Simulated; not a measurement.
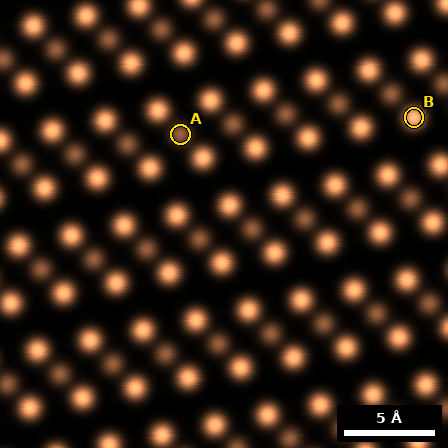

Dark-field STEM-like image of TiSe2 (P-3m1, No. 164) along [100]. Simulated incoherent Z contrast: every atom adds Z^1.7 spread by a probe of 1.01 Å full width; channelling and multiple scattering are left out. The probe carries 15 % of its weight in a tail 2.5 times as wide. A slight drift was added. Structure used: the end point of a relaxation with DFT, PAW plane waves, pbesol, spin-orbit; the starting structure was generated, so it need not be a known form of this composition.

```cif
data_structure
_symmetry_space_group_name_H-M 'P 1'
_symmetry_Int_Tables_number 1
_cell_length_a 3.4729
_cell_length_b 3.4729
_cell_length_c 5.9882
_cell_angle_alpha 90.000
_cell_angle_beta 90.000
_cell_angle_gamma 120.000
_cell_volume 62.55
loop_
_atom_site_label
_atom_site_type_symbol
_atom_site_fract_x
_atom_site_fract_y
_atom_site_fract_z
_atom_site_occupancy
Ti1 Ti 0.00000 0.00000 0.00000 1
Se1 Se 0.33333 0.66667 0.25859 1
Se2 Se 0.66667 0.33333 0.74141 1
```

**Assign the marked columns.**

A: Ti (1 Ti per 3.47 Å along the beam; about 50 % of the brightest peak). B: Se (1 Se per 3.47 Å along the beam; the brightest kind). Brightness is counted from the darkest point of the image.

Run time: the run behind this (3 atoms in its input) took 3 min of wall time on 2 threads of Intel Xeon Platinum 8488C (Sapphire Rapids), with a peak memory of 0.83 GiB. Command: `dft run input.yaml --threads 2 --pin off --max-ram 3584MiB --backend cpu --events-out ev --progress --plain --runs-dir out`. The host was shared with other jobs. The program was a development build.
